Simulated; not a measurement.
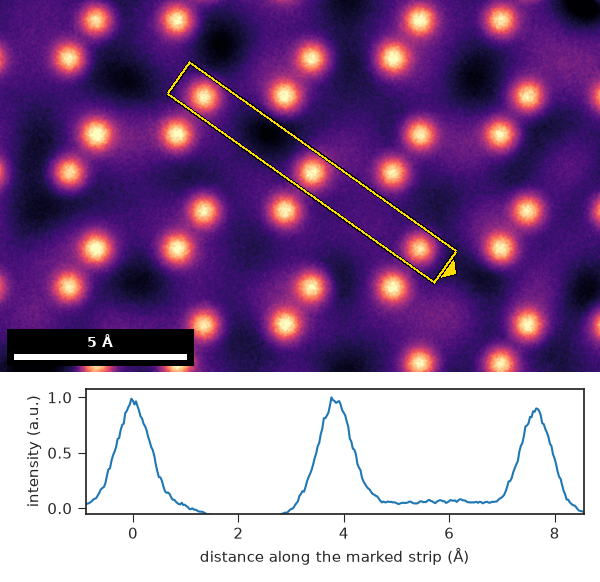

HAADF-like image of Ru (Fd-3m, No. 227) along [110]. The image is simulated as a sum over atoms of Z^1.7, blurred by a 0.72 Å probe (no channelling). The probe carries 15 % of its weight in a tail 2.5 times as wide. The display is stretched by a gamma of 0.8; percentages refer to the linear signal. Shot noise and the speckle of an amorphous layer were added. Structure used: coordinates from a relaxation with the program, DFT r2SCAN, scalar-relativistic, plane waves, PAW; the starting structure was generated, so it need not be a known form of this composition.

```cif
data_structure
_symmetry_space_group_name_H-M 'Fd-3m:1'
_symmetry_Int_Tables_number 227
_cell_length_a 5.4134
_cell_length_b 5.4134
_cell_length_c 5.4134
_cell_angle_alpha 90.000
_cell_angle_beta 90.000
_cell_angle_gamma 90.000
_cell_volume 158.64
loop_
_atom_site_label
_atom_site_type_symbol
_atom_site_symmetry_multiplicity
_atom_site_Wyckoff_symbol
_atom_site_fract_x
_atom_site_fract_y
_atom_site_fract_z
_atom_site_occupancy
Ru1 Ru 8 b 0.50000 0.00000 0.00000 1
```

The curve is the intensity along the marked strip, in the direction of its arrowhead, with zero distance at the first column. Brightness is counted from the darkest point of the image.

**Assign the peaks of the line profile.**

```
position (Å)  atoms per repeat along the beam  height (% of the highest)
         0.0                             1 Ru                        100
         3.8                             1 Ru                        100
         7.7                             1 Ru                        100
```

Run time: the r2SCAN cell relaxation behind this (2 atoms in its input) needed 74 s of wall time on one thread (processor not recorded). The program was a development build.
